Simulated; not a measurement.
## Run report: MoWSe$_{4}$, band-structure calculation

MoWSe$_{4}$ (P-6m2, 6 atoms in the cell), computed with DFT, PBE, plane waves, PAW, no spin polarisation.

The structure was built on a prototype by a generator; it need not be a known phase. The geometry comes from this level: r2scan-rvv10. Figures and captions count atoms from 1; the log counts them from 0 in places.

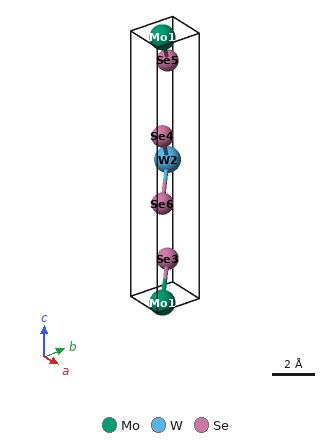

*The structure as given in the input (ball-and-stick view of the cell of the calculation, seen slightly off an axis; atoms are numbered from 1 in the order of the input). An atom can appear more than once, as a periodic image.*

Near neighbours in the periodic cell (some may lie outside the picture): Mo has 6 Se at 2.53 Å; W has 6 Se at 2.53 Å; Se has 3 Mo at 2.53 Å; Se has 3 W at 2.53 Å.

### The input
```yaml
crystal:
  lattice:
    - [3.3024608008, 2.9e-09, 0.0]
    - [-1.6512304029, 2.860014947, 0.0]
    - [0.0, 0.0, 13.1219074646]
  atoms:
    - { symbol: Mo, position: [0.6666666667, 0.3333333333, 0.0] }
    - { symbol: W, position: [0.3333333333, 0.6666666667, 0.5] }
    - { symbol: Se, position: [0.3333333333, 0.6666666667, 0.1263775663] }
    - { symbol: Se, position: [0.6666666667, 0.3333333333, 0.6268549987] }
    - { symbol: Se, position: [0.3333333333, 0.6666666667, 0.8736224337] }
    - { symbol: Se, position: [0.6666666667, 0.3333333333, 0.3731450013] }
kpoints:
  mp_grid: { grid: [12, 12, 2] }
  band_path:
    path:
      - [[0.0, 0.0, 0.0], [0.5, 3.594646198696e-17, 0.0], [0.3333333333333, 0.3333333333333, 0.0], [0.0, 0.0, 0.0], [0.0, 0.0, 0.5], [0.5, 3.594646198696e-17, 0.5], [0.3333333333333, 0.3333333333333, 0.5], [0.0, 0.0, 0.5]]
      - [[0.5, 3.594646198696e-17, 0.5], [0.5, 3.594646198696e-17, 0.0]]
      - [[0.3333333333333, 0.3333333333333, 0.5], [0.3333333333333, 0.3333333333333, 0.0]]
    npoints: 10
hamiltonian:
  xc: pbe
scf:
  occupations: { method: fermi_dirac, width: 0.02 }
  n_extra_bands: 5
output:
  forces: true
  stress: true
  eigenvalues: true
```

Launch command:
```bash
dft run input.yaml --threads 4 --pin off --max-ram 6451MiB --backend cpu --events-out ev --progress --plain --runs-dir out
```

### Output
```
scf.n_extra_bands = 5 over 46 filled bands (N_el = 92.0): the run solves 51 bands
Engine: dft, aarch64-unknown-linux-gnu
Pseudopotentials: kind: paw
Pseudopotential: Mo, paw, valence charge 14, recommended cutoff 420 eV (normal), Mo.paw
Pseudopotential: W, paw, valence charge 14, recommended cutoff 420 eV (normal), W.paw
Pseudopotential: Se, paw, valence charge 16, recommended cutoff 420 eV (normal), Se.paw
Functional definition: PBE
  parameter kappa = 0.804
  parameter beta = 0.06672455060314922
  exchange = pbe_x(kappa = kappa, mu = beta*pi^2/3)
  correlation = pbe_c(beta = beta)
Crystal: 6 atoms, lattice volume = 123.938 Å³
Basis set: ecut = 420 eV, 2467 PW (Γ), exchange–correlation on 48×48×180 points (8 copies of the dense FFT grid, shifted against one another)
Bands: 51, of which v1, the nominal top of the filled ones, is band 46 counted from 1 (45 counted from 0)
Symmetry: 12 space group operations
Space group: P-6m2 (ITA 187), of the structure as read, at distance tolerance 5.0e-5 Å
k-points: 38 of 288 (time reversal used)
Non-local potential: Mo, projectors of the file, l = 0: 3, l = 1: 2, l = 2: 2, l = 3: 1
Non-local potential: W, projectors of the file, l = 0: 3, l = 1: 2, l = 2: 2, l = 3: 1
Non-local potential: Se, projectors of the file, l = 0: 2, l = 1: 2, l = 2: 3, l = 3: 1
PAW form: soft (Blöchl's): semilocal exchange-correlation on the pseudo side does not see the compensation charge
PAW one-centre angular grid: Mo, 590 points (default); XC on 64 Gauss nodes
PAW one-centre angular grid: W, 590 points (default); XC on 64 Gauss nodes
PAW one-centre angular grid: Se, 590 points (default); XC on 64 Gauss nodes
Initial density: superposition of atomic densities (neutral atoms: chi_scale 0, normalization atom), corrected by the library's trained network
Initial wavefunctions: pseudopotential atomic-orbital guess
Functional: x = pbe(κ = 0.804, μ = 0.2195149727645171), c = pbe(β = 0.06672455060314922)
SCF iter   1: F=—  HF=-37220.806822 eV  |F-HF|=—  |Δ(HF+E_count)|=         —  Δρ=4.63e-3  dr2=2.49e-2  ethr=1.77e-3  ⟨swp⟩=6.3  Hψ=6998  notcnv=0
preconditioner: auto → Resta (q_TF=auto, 2.596 Å⁻¹)  ε∞=8.1  [insulator: Δε(μ)=0.980 eV  Ē_g=7.527 eV  σ=0.020 eV  W_gap=1.00  n_scr=40 (ndim 8)  ℏωp=20.0 eV  f_vac=0.059  D(μ)=0.00/eV (n_scr^D=0)  ε∞_Penn≈8.1]
SCF iter   2: F=—  HF=-37220.813618 eV  |F-HF|=—  |Δ(HF+E_count)|=   6.80e-3  Δρ=2.70e-3  dr2=6.91e-3  ethr=2.71e-5  ⟨swp⟩=2.0  Hψ=3032  notcnv=0  defer=34
SCF iter   3: F=—  HF=-37220.816537 eV  |F-HF|=—  |Δ(HF+E_count)|=   2.92e-3  Δρ=1.14e-3  dr2=4.44e-3  ethr=7.51e-6  ⟨swp⟩=2.2  Hψ=2662  notcnv=0  defer=34
SCF iter   4: F=—  HF=-37220.816313 eV  |F-HF|=—  |Δ(HF+E_count)|=   2.24e-4  Δρ=3.06e-4  dr2=3.96e-4  ethr=4.83e-6  ⟨swp⟩=2.1  Hψ=2587  notcnv=0  defer=33
SCF iter   5: F=—  HF=-37220.816239 eV  |F-HF|=—  |Δ(HF+E_count)|=   7.37e-5  Δρ=2.05e-4  dr2=1.08e-4  ethr=4.30e-7  ⟨swp⟩=2.0  Hψ=2714  notcnv=0  defer=32
SCF iter   6: F=—  HF=-37220.816224 eV  |F-HF|=—  |Δ(HF+E_count)|=   1.53e-5  Δρ=5.02e-5  dr2=3.89e-6  ethr=1.17e-7  ⟨swp⟩=2.0  Hψ=3339  notcnv=0  defer=32
SCF iter   7: F=—  HF=-37220.816267 eV  |F-HF|=—  |Δ(HF+E_count)|=   4.29e-5  Δρ=2.23e-5  dr2=1.06e-6  ethr=4.23e-9  ⟨swp⟩=2.0  Hψ=3454  notcnv=0  defer=32
SCF iter   8: F=—  HF=-37220.816267 eV  |F-HF|=—  |Δ(HF+E_count)|=   2.06e-7  Δρ=8.05e-6  dr2=1.49e-7  ethr=1.15e-9  ⟨swp⟩=2.0  Hψ=3414  notcnv=0  defer=32
SCF iter   9: F=-37220.816267 eV  HF=-37220.816267 eV  |F-HF|=5.88e-9  |Δ(HF+E_count)|=   9.73e-8  Δρ=2.73e-6  dr2=2.29e-8  ethr=1.09e-10  ⟨swp⟩=7.9  Hψ=7937  notcnv=0
the search or the solves at the SCF's close seem to have found levels that the self-consistency loop had missed (the run counts 2). By its estimate they hold under 1e-12 electrons; where the run keeps them, the occupations were computed again with them
SCF 1 converged in 9 iterations: F = -37220.816267 eV  dr2 = 2.29e-8
  greatest PAW one-centre occupation: 1.000 electrons in one spin orbital (limit 2), on the Se atom at site 5 (counted from 0), in its partial waves of l = 2
```

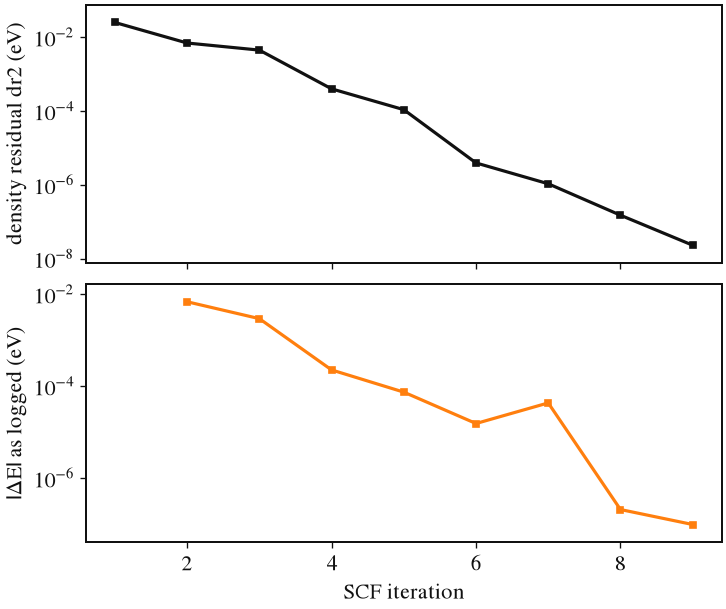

*Convergence of the self-consistent field: density residual dr2 and size of the energy change against the SCF iteration.*

The residual falls at every step.

```
NSCF: frozen V_eff on 93 k-points
SCF converged after 9 iterations
Free energy (F): -37220.816267 eV
Harris-Foulkes:  -37220.816267 eV  (|F-HF|=5.88e-9)
Internal energy: -37220.816267 eV  (E = F + TS)
E sigma→0 (E₀):  -37220.816267 eV
Fermi energy:    12.770154 eV
--- Per-component energies (eV) ---
  E_band       = -1689.343482
  E_kinetic    = 1369.258292
  E_local      = -11952.751438  (includes V_loc(G=0)·N_el)
  E_nonlocal   = -2237.737754
  E_hartree    = 5694.965959
  E_xc         = -869.474300
  E_vxc        = -863.588617  (∫ρ·V_xc dr)
  E_paw        = -19409.726961  (= ΣΔE_a)
  E_vpaw       = 605.541711  (= ΣTr[D̂ρ^β])
  E_aug_tail   = -0.002384  (compensation charges beyond the density's cutoff)
  E_ewald      = -9815.347681
  E_smearing   = -0.000000  (= −TS)
  E_closure    = 0.000000  (closes the sum)
  Σ components = -37220.816267   (vs F -37220.816267, Δ=0.00e0)
--- Forces (eV/Å), atoms counted from 1 ---
  atom   1  Mo     0.00000000    -0.00000000     0.00000000
  atom   2  W      0.00000000     0.00000000     0.00000000
  atom   3  Se     0.00000000     0.00000000     0.19223108
  atom   4  Se     0.00000000    -0.00000000     0.27709385
  atom   5  Se     0.00000000     0.00000000    -0.19223108
  atom   6  Se     0.00000000    -0.00000000    -0.27709385
  max |Σ_I F_I| component: 2.08e-17 eV/Å
--- Stress (GPa, compression-positive) ---
        2.441383       0.000000       0.000000
        0.000000       2.441383       0.000000
        0.000000       0.000000       4.019312
  P = ⅓ Tr σ = 2.9674 GPa (29.674 kbar)
--- Band table (eV; the first three rows and the last of 38) ---
  k-point 0: bands = ["-61.8846", "-48.9256", "-35.5012", "-35.5012", "-35.5008", "-35.5008", "-35.4696", "-35.4696", "-35.4690", "-35.4690", "-35.4627", "-35.4627", "-35.4617", "-35.4617", "-35.4477", "-35.4454", "-35.4391", "-35.4391", "-35.4379", "-35.4379", "-35.4265", "-35.4243", "-26.1661", "-26.0487", "-26.0487", "-23.0794", "-22.9039", "-22.9039", "-2.7836", "-2.3582", "-1.6001", "-1.2304", "5.5522", "6.6882", "8.9619", "9.6637", "9.6637", "9.7065", "9.7065", "10.7014", "10.7014", "10.8071", "10.8071", "11.2871", "11.2987", "12.3102", "14.7522", "14.7522", "14.9763", "14.9763", "15.0188"]
  k-point 1: bands = ["-61.8846", "-48.9256", "-35.5012", "-35.5012", "-35.5008", "-35.5008", "-35.4696", "-35.4696", "-35.4690", "-35.4690", "-35.4627", "-35.4627", "-35.4617", "-35.4617", "-35.4477", "-35.4454", "-35.4391", "-35.4391", "-35.4379", "-35.4379", "-35.4265", "-35.4243", "-26.1661", "-26.0487", "-26.0487", "-23.0794", "-22.9039", "-22.9039", "-2.7649", "-2.4085", "-1.4523", "-1.3499", "5.7654", "6.3118", "9.6647", "9.6647", "9.7053", "9.7053", "9.8581", "9.9485", "10.7056", "10.7056", "10.8029", "10.8029", "12.0307", "12.1683", "14.7480", "14.7480", "14.9628", "14.9628", "15.0608"]
  k-point 2: bands = ["-61.8840", "-48.9241", "-35.5011", "-35.5009", "-35.5008", "-35.5005", "-35.4696", "-35.4693", "-35.4691", "-35.4688", "-35.4628", "-35.4627", "-35.4618", "-35.4617", "-35.4476", "-35.4453", "-35.4392", "-35.4392", "-35.4381", "-35.4379", "-35.4264", "-35.4241", "-26.1630", "-26.0641", "-26.0523", "-23.0756", "-22.9215", "-22.9079", "-2.6805", "-2.2632", "-1.5446", "-1.1834", "5.6812", "6.8077", "8.8430", "9.3508", "9.4610", "9.7628", "9.8032", "10.2723", "10.5423", "10.6331", "10.7577", "11.3040", "11.5008", "12.1532", "14.5140", "14.6325", "14.8203", "14.8236", "14.8842"]
  k-point 37: bands = ["-61.8736", "-48.9001", "-35.4992", "-35.4984", "-35.4983", "-35.4981", "-35.4679", "-35.4667", "-35.4666", "-35.4664", "-35.4643", "-35.4635", "-35.4628", "-35.4622", "-35.4455", "-35.4430", "-35.4410", "-35.4400", "-35.4391", "-35.4390", "-35.4245", "-35.4219", "-26.2187", "-26.1921", "-26.1127", "-23.0986", "-23.0649", "-23.0148", "-0.4920", "-0.3657", "-0.3565", "-0.2548", "6.6455", "6.7610", "6.7908", "7.2930", "7.6807", "7.8748", "8.1183", "8.2151", "8.9623", "9.0595", "9.7056", "9.7190", "11.8600", "12.0380", "13.3612", "13.6406", "14.4440", "14.8575", "14.9692"]
```

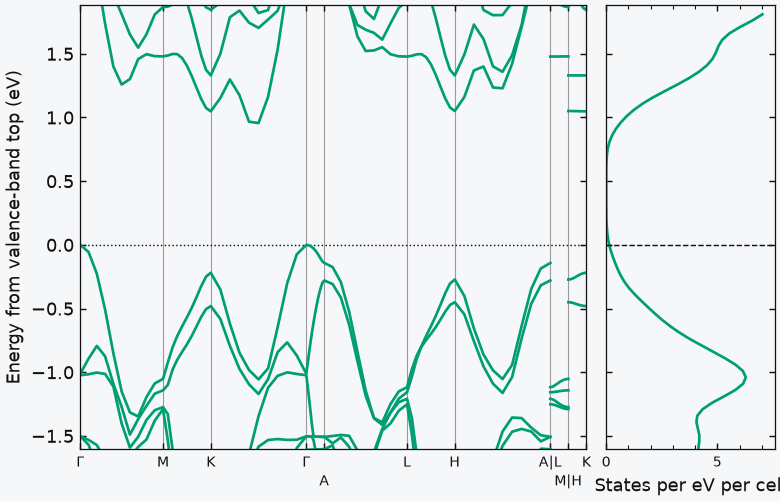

*Band structure along Γ–M–K–Γ–A–L–H–A|L–M|H–K and density of states (the curve is built from the levels of the k mesh with Gaussians 0.3 eV wide, which also blur the band edges), with energies from the valence-band top.*

There is a gap of 0.96 eV on this path, indirect, from Γ to between K and Γ.

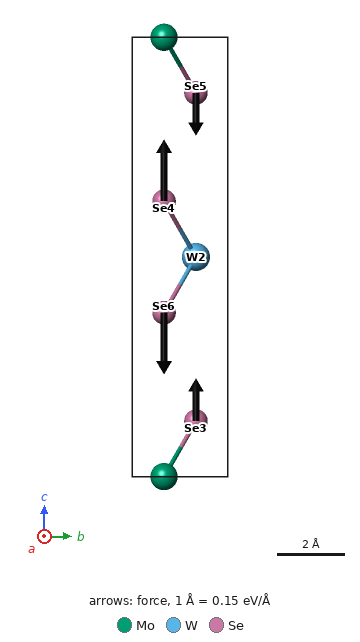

*Forces on the atoms as black arrows (ball-and-stick view of the cell of the calculation, along the a axis; atoms are numbered from 1 in the order of the input).*

The largest act on Se4, Se6 (0.28 eV/Å); Se3, Se5 (0.19 eV/Å). The geometry is not a stationary point of this energy.

### Results in brief

| quantity | value |
| --- | --- |
| outcome | converged |
| space group (tolerance 0.01 Å) | P-6m2 (187) |
| electrons treated | 92 |
| free energy | −37220.8163 eV |
| Fermi energy | 12.770 eV |
| gap on the k-point mesh | 0.96 eV |
| pressure | 2.97 GPa |
| largest force (length of the vector) | 0.277 eV/Å |
| hardware | 4 threads of Arm Neoverse V2, 24 GiB of memory available, shared host |
| wall time | 13 s (CPU time 49 s) |
| peak memory | 0.63 GiB |

Spin–orbit coupling is left out, which matters for W.
